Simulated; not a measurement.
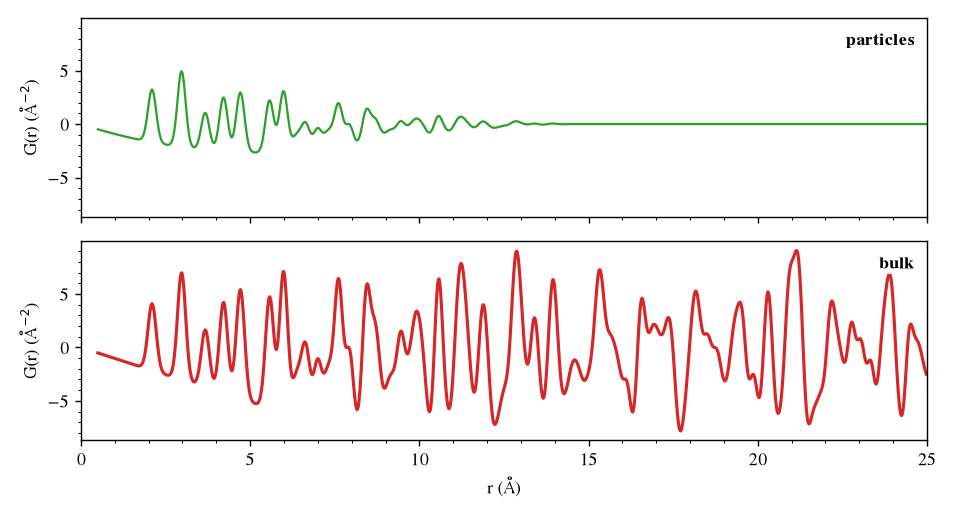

Simulated X-ray pair distribution function, G(r) = R(r)/r − 4πρ₀r, summed over the atomic distances of the structure with each pair weighted by the product of the atomic numbers (X-ray weights at Q = 0); every distance is a Gaussian of σ = 0.12 Å, for spherical particles of Fe with the bulk structure: the bulk G(r) is multiplied by the envelope of a sphere of diameter D, 1 − 3r/2D + r³/2D³, with no surface relaxation. The number density is 0.0818 atoms per Å³. Basis of the simulation: the geometry relaxed with the program, DFT PBEsol, scalar-relativistic, plane waves, PAW; the starting structure was generated, so it need not be a known form of this composition.

Q: Estimate the particle diameter.

A: About 15 Å (1.5 nm): the signal is half of the bulk amplitude at r ≈ 5.2 Å and vanishes at r = D, fading from view somewhat earlier.

Q: Roughly how many atoms does one particle hold?

A: About 140 (number density 0.0818 Å⁻³ times πD³/6).

Timing: the PBEsol cell relaxation behind this (4 atoms in its input) needed 62 s of wall time on one thread (processor not recorded). The program was a development build.
